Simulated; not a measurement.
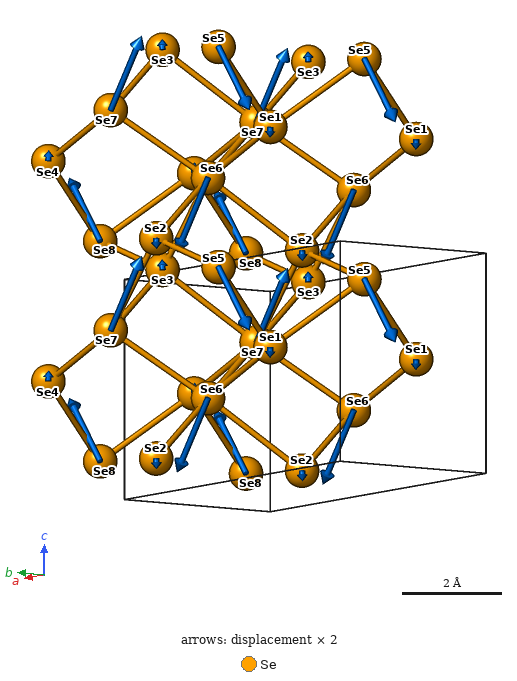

This is a relaxation of solid Se (a generated structure, set up in Pnma) (coarse preliminary run). The starting structure is drawn; blue arrows show the displacements (the part carried along by the change of the cell is left out), magnified 2 times.

A ball-and-stick model of the cell of the calculation, repeated 1 × 2 × 2 with one cell outlined, seen from a free direction.

Theory: DFT PBE, scalar-relativistic, plane waves, PAW. Settings: plane-wave cutoff 420 eV; k-point mesh 2 × 6 × 4; occupations gaussian; smearing width 0.1 eV; no spin polarisation; cell and atoms relaxed; force threshold 0.04 eV/Å; at most 70 steps.

What happened in the run?

Answer. The largest moves relative to the cell, 0.90 Å, are those of Se5, Se6, Se7 and Se8. Se8 goes along [1 0 2]. Cell: a 7.749 → 9.742 Å (+25.7 %), b 3.586 → 4.248 Å (+18.5 %), c 4.502 → 6.331 Å (+40.6 %). Volume +109.5 %. Some distances before and after: Se1–Se8 3.230 → 4.968 Å, Se5–Se8 2.410 → 3.934 Å, Se1–Se6 2.385 → 3.792 Å, Se1–Se2 3.237 → 4.237 Å. Near contacts open: Se1–Se6 (2.39 → 3.79 Å), Se2–Se5 (2.39 → 3.79 Å), Se3–Se8 (2.39 → 3.79 Å), Se4–Se7 (2.39 → 3.79 Å). Bond angles that change, for instance: Se2–Se6–Se3 77.7° → 90.1°, Se6–Se2–Se7 102.3° → 89.9°, Se6–Se2–Se6 95.7° → 91.1°. The space group stays Pnma (No. 62). After 29 accepted moves (35 points after the start) the energy has fallen by 13.203 eV per cell of the calculation. The largest force component goes from 2.2 to 0.0032 eV/Å. The pressure goes from 68.96 to 0.06 GPa. The line search rejected the trial steps at points 14, 27, 28, 33 of the run, counted from 0. At 2 points the geometry stayed and the basis and grid were re-selected for the new cell (energy shift of 0.342 eV per cell of the calculation at most each time).

Timing: the PBE cell relaxation behind this (8 atoms in its input) took 13 min of wall time on one thread of Arm Neoverse V1, with a peak memory of 0.66 GiB. Command: `dft run input.yaml --threads 1 --pin off --max-ram 2560MiB --backend cpu --events-out ev --progress --plain --runs-dir out`. The host was shared, so the time is rough. The program was a development build.
